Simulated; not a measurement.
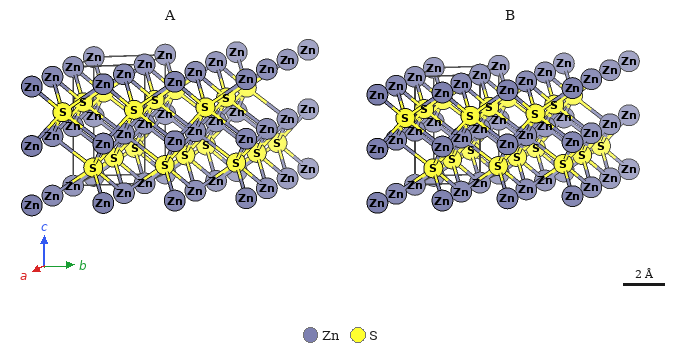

Two geometries of solid ZnS (built on the NiAs type), drawn at one scale. One is the start of a relaxation, the other its converged end. The picture is a ball-and-stick view of the cell of the calculation, repeated 3 × 3 × 1 with one cell outlined, seen slightly off an axis.

These are results of DFT, PBE, plane waves, PAW, not measurements. Set-up: plane-wave cutoff 420 eV; k-point mesh 12 × 12 × 4; occupations fermi dirac; smearing width 0.02 eV; no spin polarisation; cell and atoms relaxed; force threshold 0.005 eV/Å.

Which one is relaxed?

Answer. Structure A is the relaxed one. The atoms keep their places relative to the cell (all moves are under 0.005 Å). The drawn cell changes as follows: a = b 3.298 → 3.624 Å (+9.9 %), c 5.377 → 5.914 Å (+10.0 %); the volume changes by +32.8 %. Some distances before and after: S–Zn 2.331 → 2.562 Å. The space group stays P6_3/mmc (No. 194). After 5 accepted moves (7 points after the start) the energy has fallen by 463 meV per atom. All forces vanish by symmetry, so only the cell relaxes. Pressure: 46.22 GPa at the start and 0.02 GPa at the end. At 2 points the geometry stayed and the basis and grid were re-selected for the new cell (energy shift of 4.8 meV per atom at most each time). Cost: 28 s on 2 threads of Arm Neoverse N1, with other jobs on the host, peak memory 0.38 GiB.
